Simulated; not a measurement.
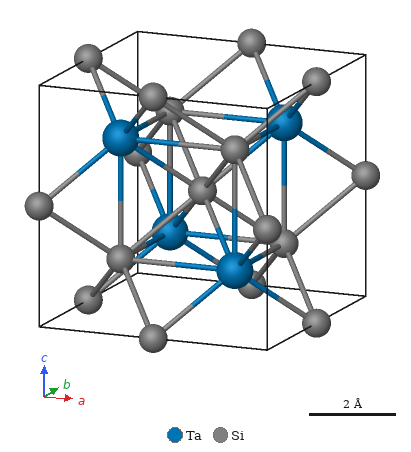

This is the input geometry for a relaxation of solid TaSi2 (a generated structure, set up in F-43m) (coarse preliminary run). Style: ball-and-stick. Shown: the conventional cell (4 times the calculation's cell), slightly off an axis. Lengths and directions refer to the drawn axes.

Theory: DFT PBE, scalar-relativistic, plane waves, PAW.

Input
```yaml
crystal:
  lattice:
    - [0.0, 2.90495701, 2.90495701]
    - [2.90495701, 0.0, 2.90495701]
    - [2.90495701, 2.90495701, 0.0]
  atoms:
    - { symbol: Ta, position: [0.25, 0.25, 0.25] }
    - { symbol: Si, position: [0.75, 0.75, 0.75] }
    - { symbol: Si, position: [0.5, 0.5, 0.5] }
basis:
  ecutwfc: 420
kpoints:
  mp_grid: { grid: [6, 6, 6] }
hamiltonian:
  xc: pbe
scf:
  occupations: { method: gaussian, width: 0.1 }
  lower_state_search: "off"
output:
  forces: true
  stress: true
  eigenvalues: true
relax:
  adjacent_minimum: "off"
  f_tol: 0.04
  max_steps: 70
  cell: { stress_tol: 0.4 }
```

Run as
```bash
dft run input.yaml --threads 1 --pin off --max-ram 2560MiB --backend cpu --events-out ev --progress --plain --runs-dir out
```

Q: Predict the outcome.

A: No atom moves by more than 0.005 Å relative to the cell. Cell: a = b = c 5.810 → 5.919 Å (+1.9 %). Volume +5.7 %. Among the contacts that change: Ta1–Si2 2.905 → 2.959 Å, Si2–Si3 2.516 → 2.563 Å, Ta1–Si3 2.516 → 2.563 Å. The space group stays F-43m (No. 216). The energy falls by 56.7 meV per cell of the calculation in 1 accepted move (2 points after the start). All forces vanish by symmetry, so only the cell relaxes. The pressure goes from 7.19 to −0.27 GPa. At 1 point the geometry stayed and the basis and grid were re-selected for the new cell (energy shift of 0.8 meV per cell of the calculation at most each time). The run took 2.1 s on 1 thread of Intel(R) Xeon(R) 6975P-C (Granite Rapids), with other jobs on the host, peak memory 0.38 GiB.

The structure at the end:

```
CELL_PARAMETERS angstrom
0.00000 2.95932 2.95932
2.95932 0.00000 2.95932
2.95932 2.95932 0.00000
ATOMIC_POSITIONS crystal
Ta 0.25000 0.25000 0.25000
Si 0.75000 0.75000 0.75000
Si 0.50000 0.50000 0.50000
```

After the run, drawn alike:

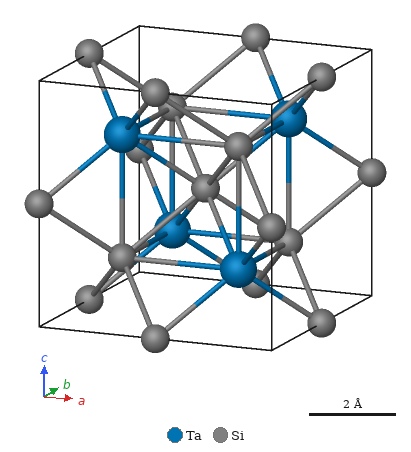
